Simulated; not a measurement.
# CuO: what the fields show

Input file:

```
crystal:
  lattice:
    - [3.3525118693, 0.0, 0.0]
    - [-1.6762559295, 2.9033604405, 0.0]
    - [0.0, 0.0, 5.4906403963]
  atoms:
    - { symbol: Cu, position: [0.6666666667, 0.3333333333, 0.0] }
    - { symbol: Cu, position: [0.3333333333, 0.6666666667, 0.5] }
    - { symbol: O, position: [0.6666666667, 0.3333333333, 0.6252] }
    - { symbol: O, position: [0.3333333333, 0.6666666667, 0.1252] }
hamiltonian:
  xc: pbe
  pseudopotentials: { kind: paw }
kpoints:
  mp_grid: { grid: [9, 9, 5] }
scf:
  occupations: { method: fermi_dirac, width: 0.05 }
output:
  forces: true
  stress: true
  eigenvalues: true
  write_density: true
  write_potential: true
  elf: true
  volumetric_format: npy
```

Run with:

```sh
dft run input.yaml --threads 2 --pin off --max-ram 5632MiB --backend cpu --events-out ev --progress --plain --runs-dir out
```

Below, planes, directions and counts refer to the conventional cell (a = 3.35 Å, b = 3.35 Å, c = 5.49 Å, α = 90.00°, β = 90.00°, γ = 120.00°).

Space group P6₃mc; a generated structure, not necessarily the stable one; built by placing these elements on a known structure type; computed pressure about −14 GPa in this cell.

Level of theory: Kohn-Sham DFT of a periodic cell, PBE, built-in PAW.

Core electrons are frozen (PAW), and the valence fields are smoothed inside the atomic spheres.

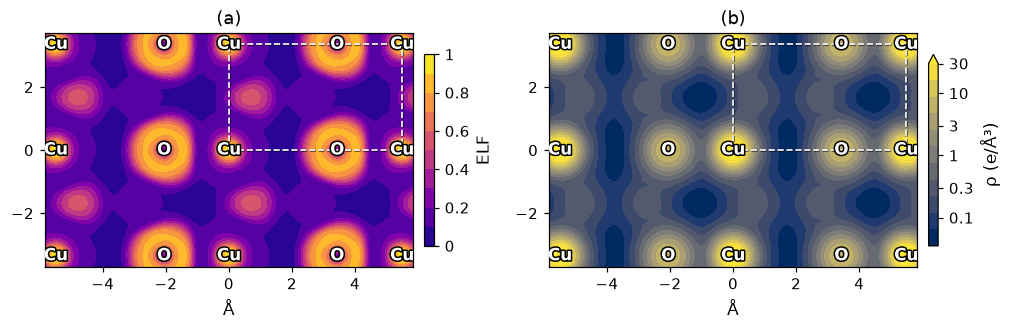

Figure 1. (a) ELF; (b) valence electron density on the (11̄0) plane of the conventional cell.

Question: What do the fields say about this system?

Answer: Atoms in the plane: Cu and O.
Cu–O (2.06 Å): the density is about 0.52 e/Å³ at the midpoint; the ELF peaks at about 0.85 in the valence shell of O, 0.6 Å from its nucleus, and is about 0.20 at the midpoint; no localised pair shows between them.
Between the atoms the lowest density in this plane is 0.04 e/Å³.
The features right at Cu lie inside the PAW spheres, where the map follows smoothed inner orbitals and isn't to be read closely.

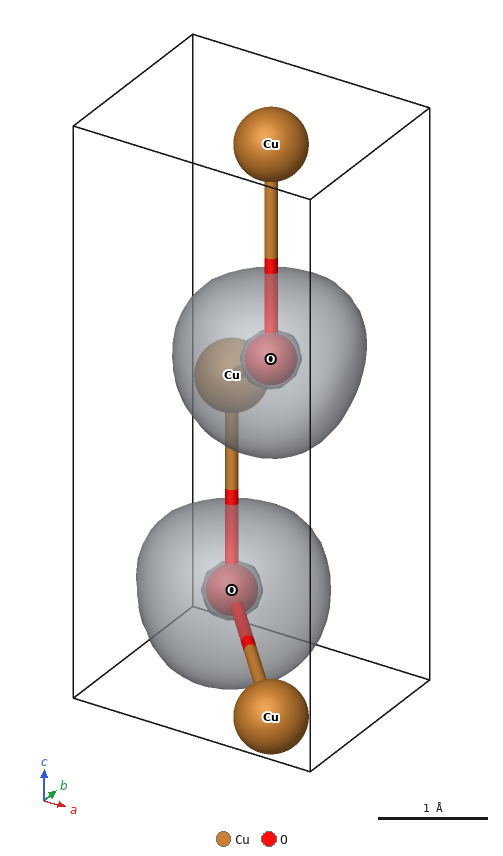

Figure 2. Isosurface of the ELF at 0.6 (grey), seen slightly off an axis. Only the valence region is drawn (cores and ρ < 0.01 e/Å³ removed). Sticks mark near contacts.

Question: Where are the electrons localised?

Answer: The ELF exceeds this value in two regions wrapped around O (the valence shell of each), counted in one cell of 4 atoms. Regions shared between cells count once.


Cu–O (2.05 Å): the ELF peaks at about 0.85 in the valence shell of O, 0.6 Å from its nucleus, and is about 0.20 at the midpoint; no shared electron pair shows on this line.

Question: Does the calculation make it a metal, or give it a gap?

Answer: It has no gap at the Fermi level in this calculation; for some compounds with open d or f shells that is a failure of the functional, or of the magnetic order tried, and not a property.

Time and hardware: the PBE single point behind this (4 atoms in its input) took 3.5 s of wall time on 2 threads of Arm Neoverse V1, with a peak memory of 0.32 GiB. The host was shared with other jobs. The program was a development build.
